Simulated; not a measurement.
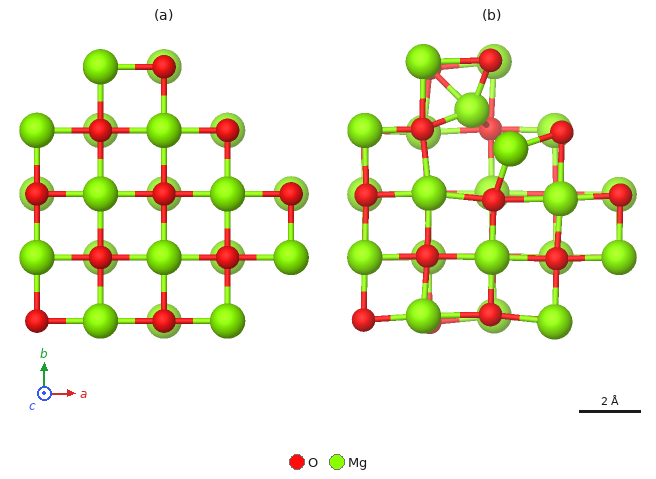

Left: perfect MgO. Right: the same region with a pair of point defects, after relaxing the atoms in a supercell of 64 sites. Style: ball-and-stick. Shown: the atoms within 5.4 Å of one point, in a slice 5.0 Å thick across the line of sight, along the c axis.

The calculation used an electronic-structure code, DFT, PBEsol, PAW, plane waves. (plane-wave cutoff 420 eV; k-point mesh 1 × 1 × 1; mesh shifted by (0.25, 0.25, 0.25); no spin polarisation) Fermi-Dirac smearing of 0.01 eV. The axes drawn are those of the host's conventional cell.

What kind of defect was made?

Answer. An oxygen atom is replaced by magnesium and an extra oxygen atom is put between the host's atoms (an interstitial), the two sites 1.8 Å apart.

The charge state of the cell is 0.

How does the lattice respond?

Answer. In the host the O atom has 6 Mg at 2.11 Å; the Mg atom ends with 3 O at 1.87 Å, 1 Mg at 2.22 Å. The O atom starts at a place that has, in the undisturbed host, about 4 O at 1.82 to 1.83 Å, 4 Mg at 1.82 to 1.83 Å around it and ends with 6 Mg at 1.87 to 2.22 Å. Of the host's atoms, a magnesium atom moves furthest from its site, by 1.16 Å. The Mg atom itself moves about 1.73 Å from where it was put, the exact value depending on how a shift of the host is counted. The O atom itself moves about 1.81 Å from where it was put, the exact value depending on how a shift of the host is counted.

Limits of the set-up: the periodic images lie only 8.4 Å apart, so the values are limited by the cell's size.

Time and hardware: the PBEsol relaxation behind this (65 atoms in its input) took 15 s (wall time) on one NVIDIA GB300 GPU, with 8 threads of Arm Neoverse V2. Launch command: `dft run in.yaml --threads 8 --pin off --max-ram 118750MiB --runs-dir r --events-out ev --progress --plain --backend cuda --devices 0,`. The machine was shared, so the time is rough. The program was a development build.
